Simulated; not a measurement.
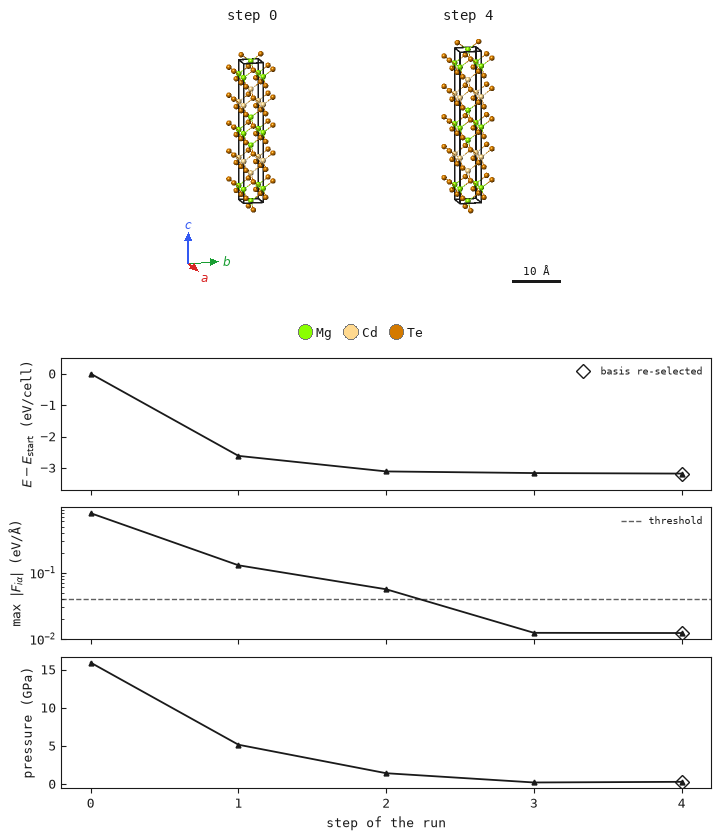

First and last geometry of a relaxation of crystalline Mg₃Cd₂Te₅ (a generated structure, set up in I-4m2) (coarse preliminary run), with the history of the run. The picture is a ball-and-stick view of the conventional cell (2 times the calculation's cell), seen slightly off an axis. Lengths and directions refer to the drawn axes.

Method: DFT PBE, scalar-relativistic, plane waves, PAW. Settings: plane-wave cutoff 420 eV; k-point mesh 6 × 6 × 6; occupations gaussian; smearing width 0.1 eV; no spin polarisation; cell and atoms relaxed; force threshold 0.04 eV/Å; at most 70 steps.

### What do the curves and the structures tell?

It converged. The largest moves relative to the cell, 0.078 Å, are those of Te atoms. Largest moves by element: Te 0.078 Å, Mg 0.045 Å, Cd 0.033 Å. The drawn cell changes as follows: a = b 4.252 → 4.626 Å (+8.8 %), c 30.068 → 32.610 Å (+8.5 %); the volume changes by +28.4 %. Some distances before and after: Cd–Te 2.604 → 2.856 Å, Mg–Te 2.604 → 2.817 Å. The space group stays I-4m2 (No. 119). After 3 accepted moves (4 points after the start) the energy has fallen by 3.181 eV per cell of the calculation. Largest force component: 0.8 eV/Å at the start, 0.012 eV/Å at the end. Pressure: 15.91 GPa at the start and 0.28 GPa at the end. At 1 point the geometry stayed and the basis and grid were re-selected for the new cell (energy shift of 16.6 meV per cell of the calculation at most each time). Cost: 2.4 min on 4 threads of Intel(R) Xeon(R) Processor @ 2.70GHz (shared host), peak memory 1.3 GiB.
